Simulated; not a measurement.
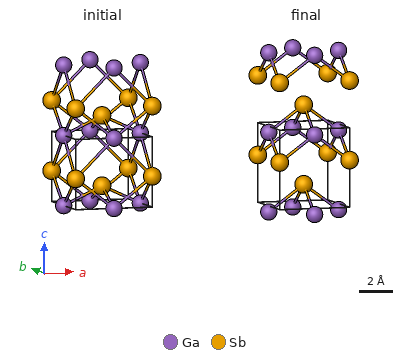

The structure of solid GaSb (a generated structure, set up in P4mm) (coarse preliminary run) before (left) and after (right) a relaxation, at one scale.

The picture is a ball-and-stick view of the cell of the calculation, repeated 1 × 1 × 2 with one cell outlined, seen slightly off an axis.

Computed with DFT PBE, scalar-relativistic, plane waves, PAW. Settings: plane-wave cutoff 420 eV; k-point mesh 4 × 4 × 4; occupations gaussian; smearing width 0.1 eV; no spin polarisation; cell and atoms relaxed; force threshold 0.04 eV/Å; at most 70 steps.

### Describe what moved and what it gained.

After 11 accepted moves (14 points after the start) the energy has fallen by 0.990 eV per cell of the calculation. Largest force component: 0.97 eV/Å at the start, 0.014 eV/Å at the end. Pressure: −1.00 GPa at the start and 0.13 GPa at the end. The line search rejected the trial steps at points 5, 11 of the run, counted from 0. At 1 point the geometry stayed and the basis and grid were re-selected for the new cell (energy shift of 2.6 meV per cell of the calculation at most each time). The largest move relative to the cell is that of a Sb atom, 0.77 Å along +c. By element the largest moves are Sb 0.77 Å, Ga 0.37 Å. The drawn cell changes as follows: a = b 5.007 → 4.567 Å (−8.8 %), c 4.409 → 4.993 Å (+13.3 %); the volume changes by −5.8 %. Near-neighbour distances that change, for instance: Ga–Sb 3.166 → 4.043 Å, Ga–Sb 3.517 → 2.821 Å, Ga–Sb 2.764 → 2.821 Å. Bond angles that change, for instance: Sb–Ga–Sb 129.8° → 108.1°, Ga–Sb–Ga 129.8° → 108.1°, Ga–Sb–Ga 79.7° → 69.8°. The space group (tolerance 0.01 Å) goes from P4mm (No. 99) to P4/nmm (No. 129). The run took 2.2 min on 1 thread of Intel(R) Xeon(R) Processor @ 2.70GHz, with other jobs on the host, peak memory 0.39 GiB.
